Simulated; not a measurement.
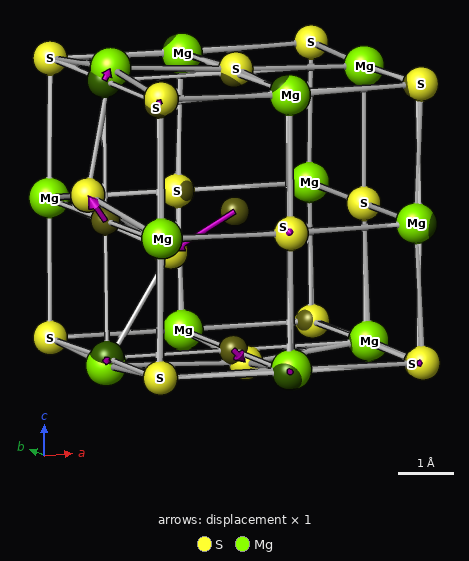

This is a relaxation of a defect cell of composition S33Mg31 (cell charge −1). The starting structure is drawn faded, the final one solid; purple arrows show the displacements, at their true length.

The picture is a ball-and-stick view of the atoms within 5.0 Å of the atom that moves most (axes of the cell of the calculation (origin shifted)), seen slightly off an axis.

Theory: DFT, PBEsol, PAW, plane waves. Set-up: plane-wave cutoff 420 eV; k-point mesh 1 × 1 × 1; mesh shifted by (0.25, 0.25, 0.25); collinear spin; atoms relaxed in a fixed cell; force threshold 0.03 eV/Å; at most 80 steps.

> Atoms of which element are displaced furthest, and by how much?

Sulfur: up to 1.42 Å, against 0.26 Å for magnesium.

> Describe the change and its energy.

The atom that moves furthest is an S atom (1.42 Å along [−2 0 −1]). By element the largest moves are S 1.42 Å, Mg 0.26 Å. The cell doesn't change. Some distances before and after: S–S 2.574 → 3.861 Å, Mg–S 3.618 → 2.412 Å, S–S 2.584 → 3.564 Å, Mg–S 3.659 → 2.968 Å. New near contacts form, among them: Mg–S (3.62 → 2.41 Å), Mg–S (3.66 → 2.97 Å), S–S (2.58 → 2.08 Å). After 19 geometry steps the energy has fallen by 1.920 eV per cell of the calculation. Largest force component: 1 eV/Å at the start, 0.011 eV/Å at the end. The program noted that the starting moments weren't kept. The run took 15 s on 1 × NVIDIA GB200 with 8 threads of Arm Neoverse-V2, peak memory 1.9 GiB.

Limits of the set-up: the cell is charged, on a uniform background, and energies carry no finite-size correction.
